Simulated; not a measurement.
## Electronic structure of Al₂GaN₃ in real space

```yaml
crystal:
  lattice:
    - [3.12566, -0.00013, 0.00003]
    - [-0.00038, 9.37238, 0.00004]
    - [0.00004, 0.00002, 4.41291]
  atoms:
    - { symbol: Al, position: [0.00000, 0.16754, 0.25160] }
    - { symbol: Al, position: [0.50000, 0.66754, 0.75160] }
    - { symbol: Al, position: [0.00000, 0.83246, 0.25160] }
    - { symbol: Al, position: [0.50000, 0.33246, 0.75160] }
    - { symbol: Ga, position: [0.00000, 0.50000, 0.25101] }
    - { symbol: Ga, position: [0.50000, 0.00000, 0.75101] }
    - { symbol: N, position: [0.49999, 0.82950, 0.49508] }
    - { symbol: N, position: [0.99999, 0.32950, 0.99508] }
    - { symbol: N, position: [0.50000, 0.17050, 0.49508] }
    - { symbol: N, position: [0.00000, 0.67050, 0.99508] }
    - { symbol: N, position: [0.00000, 0.00000, 0.01338] }
    - { symbol: N, position: [0.50000, 0.50000, 0.51338] }
```

Space group Imm2 (the run itself found P1); a cell that goes back to a database of computed crystals (as listed there, or changed since), not necessarily the ambient phase; started from the Cu2GeS3-44 prototype, which need not be the ambient phase; changed on purpose from its base cell (shaken).

These are results of DFT, PBEsol, plane waves, PAW, not measurements.

In a PAW calculation such maps are meaningful between the atoms, not at the nuclei.

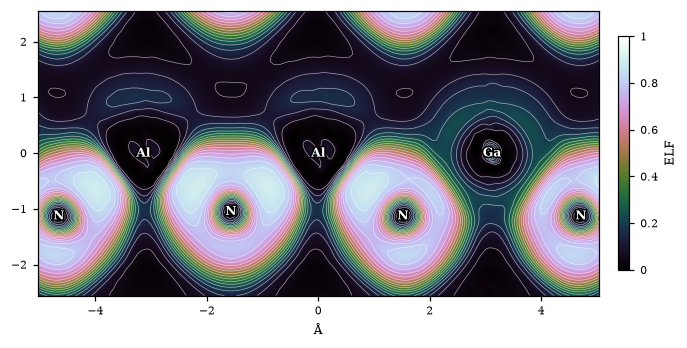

Figure 1. ELF on the (100) plane of the conventional cell.

Question: Interpret the plot.

Answer:
- The section cuts through Al, Ga and N sites.
- Al–N (1.89 Å): the ELF peaks at about 0.90 between the atoms; a polar covalent bond.
- Ga–N (1.96 Å): the ELF peaks at about 0.80 in the valence shell of N, 0.7 Å from its nucleus, and is about 0.45 at the midpoint.

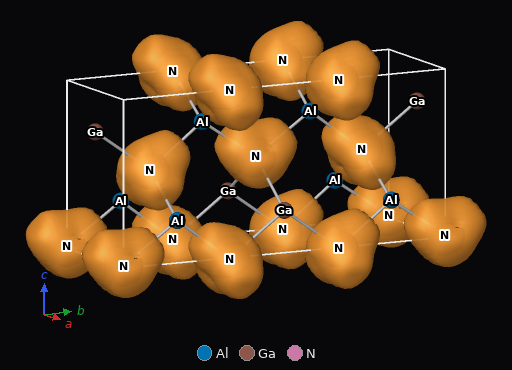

Figure 2. Isosurface of the ELF at 0.75 (orange), seen at an oblique angle. Only the valence region is drawn (cores and ρ < 0.01 e/Å³ removed). Sticks mark near contacts.

Question: Identify the bonds, lone pairs and shells in this picture.

Answer: The ELF exceeds this value in six regions on N in which the atom's valence shell and bonds are merged, counted in one cell of 12 atoms. Regions shared between cells count once. Profiles from the grid: Ga–N (1.94 Å): the ELF peaks at about 0.85 in the valence shell of N, 0.7 Å from its nucleus, and is about 0.45 at the midpoint.

Question: Metal or insulator at this level of theory?

Answer: It is gapped, with a Kohn–Sham gap of 3.2 eV on the k-point mesh, an upper bound to the gap of this method.

Run time: the PBEsol relaxation behind this (6 atoms in its input) needed 2.4 min of wall time on 2 threads of Arm Neoverse V2, with a peak memory of 0.67 GiB. Launch command: `dft run input.yaml --threads 2 --pin off --max-ram 2211MiB --backend cpu --events-out ev --progress --plain --runs-dir out`. The host was shared, so the time is rough. The program was a development build.
